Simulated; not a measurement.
Structure (in its standard cell), the geometry relaxed with the program, DFT r2SCAN, scalar-relativistic, plane waves, PAW; the starting structure was generated, so it need not be a known form of this composition:

```cif
data_structure
_symmetry_space_group_name_H-M 'I4_1/amd:1'
_symmetry_Int_Tables_number 141
_cell_length_a 5.1811
_cell_length_b 5.1811
_cell_length_c 2.8307
_cell_angle_alpha 90.000
_cell_angle_beta 90.000
_cell_angle_gamma 90.000
_cell_volume 75.99
loop_
_atom_site_label
_atom_site_type_symbol
_atom_site_symmetry_multiplicity
_atom_site_Wyckoff_symbol
_atom_site_fract_x
_atom_site_fract_y
_atom_site_fract_z
_atom_site_occupancy
Nb1 Nb 4 a 0.00000 0.00000 0.00000 1
```

Q: What does the kinematic electron diffraction pattern along [100] look like at 200 kV (B = 1 Å²)?

A: The spots form a centred rectangular net whose two shortest vectors correspond to d = 2.59 Å and 2.48 Å, 61.4° apart. They are 0 2 0 and 0 1 1. The pattern has symmetry 2mm. The lattice centring (I) removes all reflections that break h + k + l = 2n; a screw axis and a glide plane both extinguish reflections such as 0 0 2; reflections such as 0 2 -2, 0 2 2, 0 4 -2 are allowed by the space group but vanish because the atoms sit on special positions.

Strongest reflections with d > 0.80 Å, one of each family (|F|² from tabulated Gaussian fits of the electron scattering factors, times a small damping for the curvature of the Ewald sphere):

| hkl | d (Å) | I (strongest = 100) |
| --- | --- | --- |
| 0 2 0 | 2.591 | 100 |
| 0 1 1 | 2.484 | 46 |
| 0 4 0 | 1.295 | 19 |
| 0 3 1 | 1.474 | 14 |
| 0 6 0 | 0.864 | 4 |
| 0 5 1 | 0.973 | 4 |

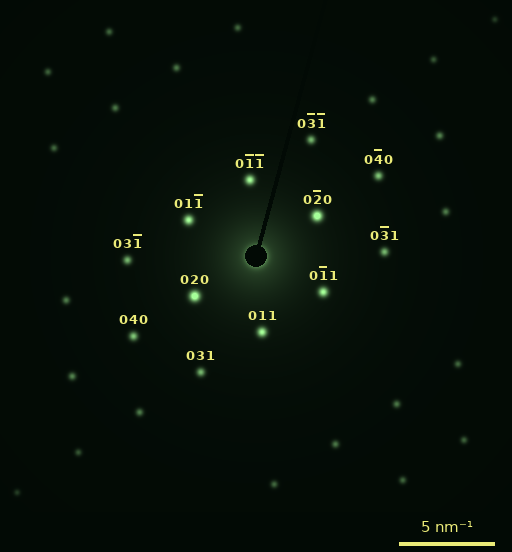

Calculated pattern, seen from the source side with [100] pointing towards the source.

Run time: the r2SCAN cell relaxation behind this (2 atoms in its input) took 5.1 min of wall time on one thread (processor not recorded). The program was a development build.
